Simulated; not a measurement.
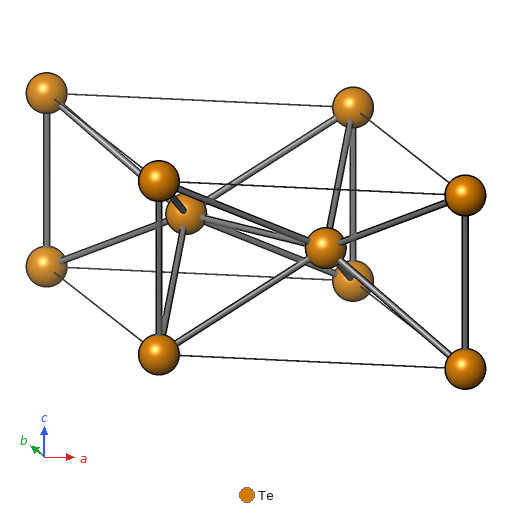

System: Te, space group P6/mmm (No. 191). The picture shows the conventional cell.

Starting cell:
```xyz
3
Lattice="5.6054 0.0000 0.0000 -2.8027 4.8544 0.0000 0.0000 0.0000 3.2909" Properties=species:S:1:pos:R:3 pbc="T T T"
Te    0.0000    0.0000    0.0000
Te    0.0000    3.2363    1.6455
Te    2.8027    1.6181    1.6455
```

How it was computed, with an electronic-structure code: plane-wave DFT, scalar-relativistic PAW made under PBE with cores redone for the functional, no dispersion; the given relaxed cell is scaled uniformly, energy at zero smearing counts from the unscaled cell, pressure at the given Fermi-Dirac smearing is positive in compression. Level: RPBE, no spin polarisation.

wave cutoff 420 eV; smearing width 0.1 eV; k mesh 8×8×11.

V(given) is 29.85 Å³/atom.

Predict the energy change per atom and pressure against V/V(given). The V/V(given) takes the values 0.88, 0.92, 0.96, 1.00, 1.04, 1.08, 1.12.

A third-order Birch–Murnaghan fit gives V0 = 29.65 Å³/atom, B0 = 47.8 GPa and B′ = 4.9. The energy change per atom is 72.95 meV at V/V(given) 0.88 and 56.50 meV at 1.12; the lowest computed point is at V/V(given) 1.00 (0.00 meV), in a single well. The pressure falls from 7.95 GPa at V/V(given) 0.88 to −4.12 GPa at 1.12, and changes sign near 1.00.

```csv
V/V(given),energy change per atom (meV),pressure (GPa)
0.88,72.95,7.95
0.92,27.84,4.57
0.96,5.12,1.91
1.00,0.00,-0.18
1.04,8.72,-1.83
1.08,28.35,-3.12
1.12,56.50,-4.12
```

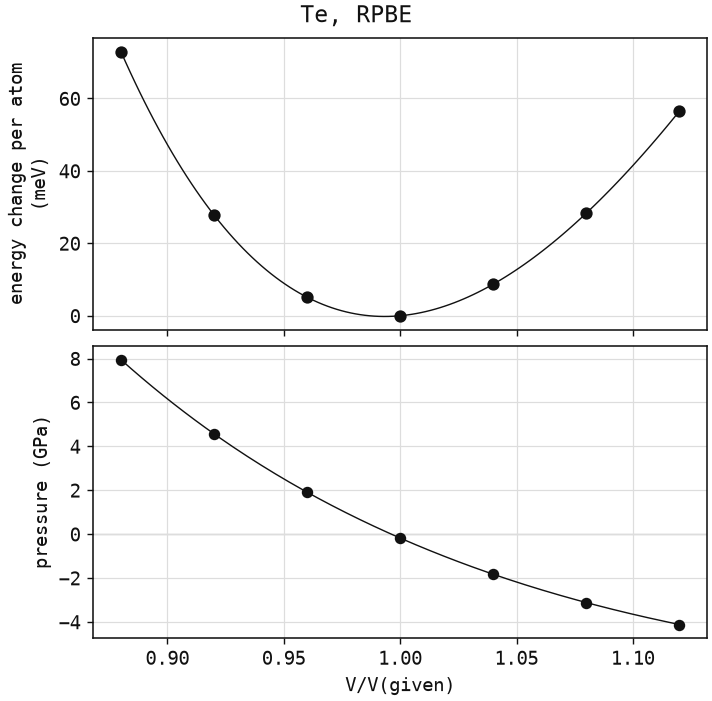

Time and hardware: 7 timed runs behind this (RPBE equation of state; inputs of 3 atoms) needed 3.6 to 6.1 s of wall time each (median 3.7 s), on 2 threads (processor not recorded). The program was a development build.
